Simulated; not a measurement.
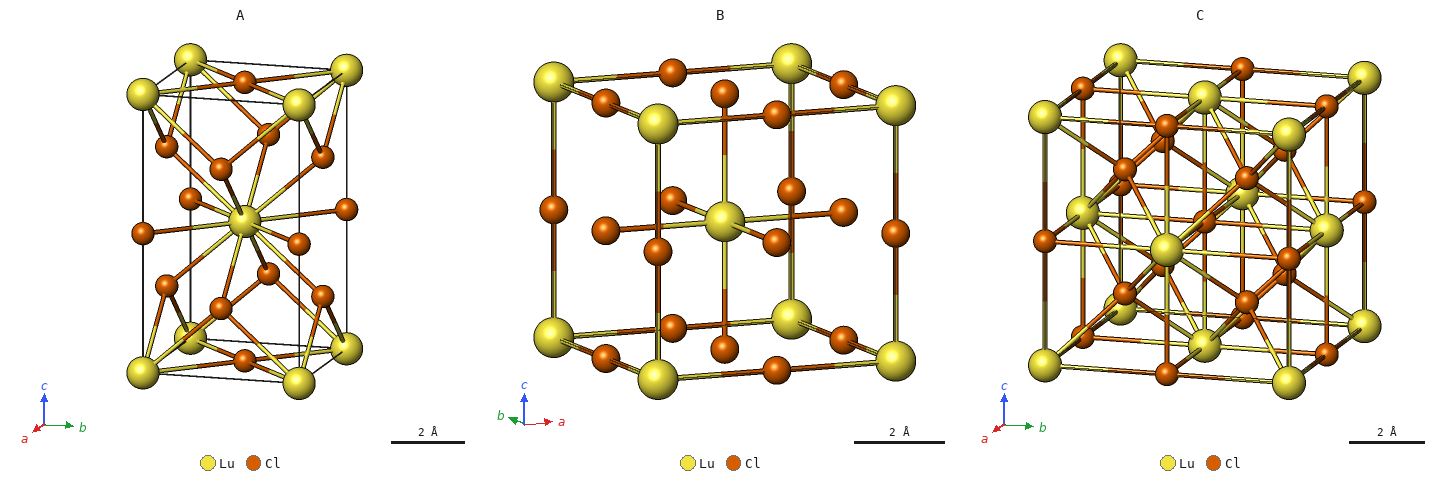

Three structures of LuCl$_{3}$, each relaxed to rest (conventional cells in solid outline, small ones repeated, each panel with its own scale). Method: DFT PBE, scalar-relativistic, plane waves, PAW, without spin polarisation.

> What are the structures shown?

A: 8 atoms a cell on a body-centred tetragonal lattice, I4/mmm; B: 8 atoms a cell on a body-centred cubic lattice, Im-3m; C: D0₃ (BiF₃ or Fe₃Al type), Fm-3m.

> Rank them by energy, lowest first.

A, then C (+13 meV/atom) and B (+378 meV/atom), energies at zero smearing.

> Collect the results in a table.

| panel | structure | E − E(lowest) (meV/atom) | volume (Å³/atom) | gap (eV) |
| --- | --- | --- | --- | --- |
| A | I4/mmm | 0 | 20.2 | 2.06 |
| C | Fm-3m | 13 | 20.2 | 2.42 |
| B | Im-3m | 378 | 24.6 | 0.76 |

Some of these may be structure types tried for this composition rather than known phases, and the most stable form need not be among them. Gaps are taken on the k-mesh, the band path or extra points of each run.

Timing: 3 timed runs behind this (PBE cell relaxation; inputs of 4 atoms) took 11 to 37 s of wall time each, on one thread of Arm Neoverse V1 or Arm Neoverse V2. The hosts were shared, so the times are rough. The program was a development build.
